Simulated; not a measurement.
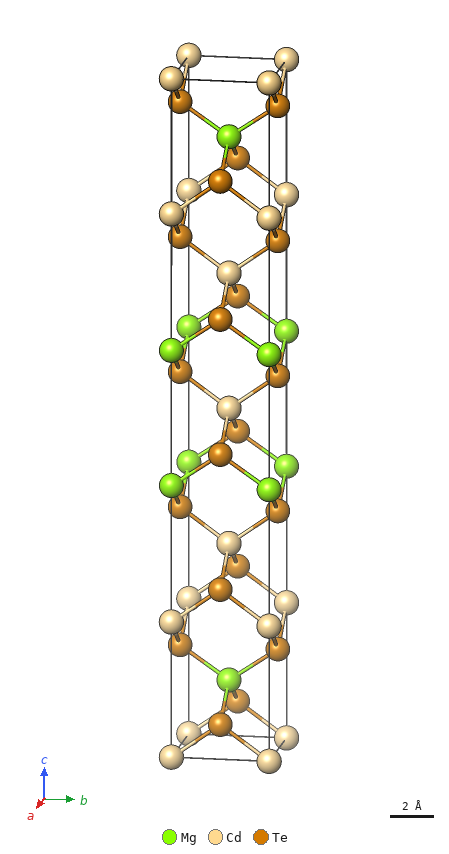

This ball-and-stick model is shown slightly off an axis. The edges of the conventional unit cell are marked. Cell: a = 4.66 Å, b = 4.66 Å, c = 32.78 Å, α = 90.00°, β = 90.00°, γ = 90.00°.

The cell started as a structure type filled with these elements by a generator (whether the compound takes this form wasn't checked). Earlier steps of the study, as a rule a relaxation of our own, may have changed the cell and positions, so they can lie some per cent off the listed ones. The program was used for an electronic-structure calculation on it.

Explain the picture.

Answer. The stoichiometry is Mg$_{2}$Cd$_{3}$Te$_{5}$. It is body-centred tetragonal, space group I-4m2 (No. 119). Content of the cell: 4 Mg, 6 Cd, 10 Te (Z = 2). Around each Mg lie four Te in a tetrahedral arrangement at about 2.8 Å. Around each Cd lie four Te in a tetrahedral arrangement at about 2.9 Å. Te takes three kinds of site: 4f with two Mg and two Cd in a tetrahedral arrangement (about 2.8 Å to Mg, 2.9 Å to Cd); 4f with two Mg and two Cd in a tetrahedral arrangement (about 2.8 Å to Mg, 2.9 Å to Cd); 2c with four Cd in a tetrahedral arrangement at about 2.9 Å. The bonds build a three-dimensional framework.

All computed values are from the program, DFT PBE, scalar-relativistic, plane waves, PAW. Settings: a 420 eV plane-wave basis, k-points about 0.24 Å⁻¹ apart, Gaussian smearing of 0.02 eV, no spin polarisation.

Classify it as metallic or gapped, with the value.

Answer. A semiconductor at this level, with a gap of 1.20 eV, direct.

List the Bader charges.

Answer. Mg +1.53 e; Cd +0.53 e; Te -1.03 to -0.53 e.

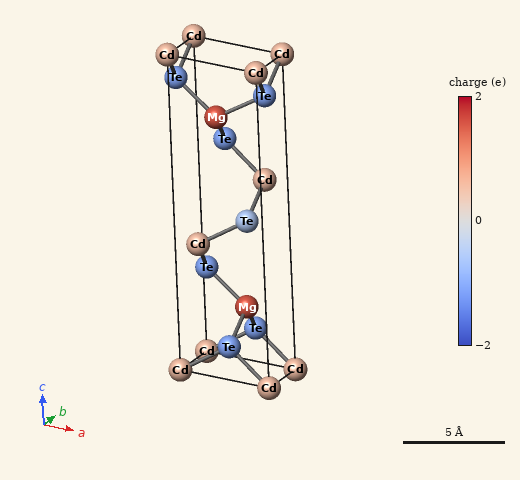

The atoms coloured by those charges. The run's cell of 10 atoms is drawn in a reduced setting, so axes and origin can differ from the first picture.

Has the structure come to rest?

Answer. Yes. All forces vanish to within 0.01 eV/Å. The pressure is 0.0 GPa, close to zero.

Time and hardware: the PBE single point behind this (10 atoms in its input) needed 8.5 min (wall time) on 4 threads of Intel Xeon at 2.5 GHz (Skylake/Cascade Lake), with a peak memory of 3.8 GiB. Command: `dft run input.yaml --threads 4 --pin off --max-ram 8192MiB --backend cpu --events-out ev --progress --plain --runs-dir out`. The host was shared, so the time is rough. The program was a development build.
